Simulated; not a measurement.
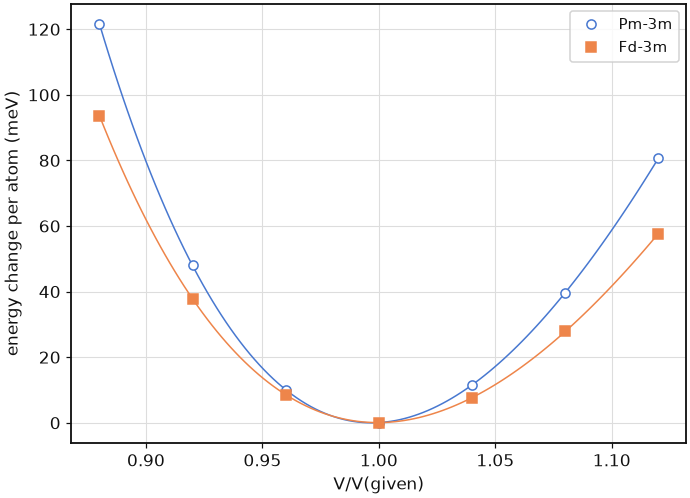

Plotted: energy change per atom against V/V(given), with one curve for each structure, for Pd. Each energy curve has its own zero, so the curves don't rank the structures.

How it was computed, with an electronic-structure code: plane-wave DFT, scalar-relativistic PAW made under PBE with cores redone for the functional, no dispersion; the given relaxed cell is scaled uniformly, energy at zero smearing counts from the unscaled cell, pressure at the given Fermi-Dirac smearing is positive in compression. Level: PBE, no spin polarisation.

| setting | value |
| --- | --- |
| wave cutoff | 420 eV |
| smearing width | 0.1 eV |

Settings that differ: Pm-3m: k mesh 13×13×13; Fd-3m: k mesh 11×11×11; V(given) differs: Pm-3m 17.89 Å³/atom, Fd-3m 24.53 Å³/atom.

Order the curves by fitted bulk modulus, smallest first.

Fd-3m 66, Pm-3m 122 GPa.

The computed values:

Pm-3m:
| V/V(given) | energy change per atom (meV) |
| --- | --- |
| 0.88 | 122 |
| 0.92 | 48 |
| 0.96 | 10 |
| 1.00 | 0 |
| 1.04 | 12 |
| 1.08 | 40 |
| 1.12 | 81 |

Fd-3m:
| V/V(given) | energy change per atom (meV) |
| --- | --- |
| 0.88 | 93.66 |
| 0.92 | 37.84 |
| 0.96 | 8.56 |
| 1.00 | 0.00 |
| 1.04 | 7.65 |
| 1.08 | 27.85 |
| 1.12 | 57.65 |

Run times: 14 timed runs behind this (PBE equation of state) needed 2.3 to 4.7 s of wall time each (median 3.2 s), on one thread of Intel Xeon Platinum 8259CL (Skylake/Cascade Lake). Launch command: `dft run input.yaml --threads 1 --pin off --max-ram 3584MiB --backend cpu --events-out ev --progress --plain --runs-dir out`. The hosts were shared with other jobs. The program was a development build.
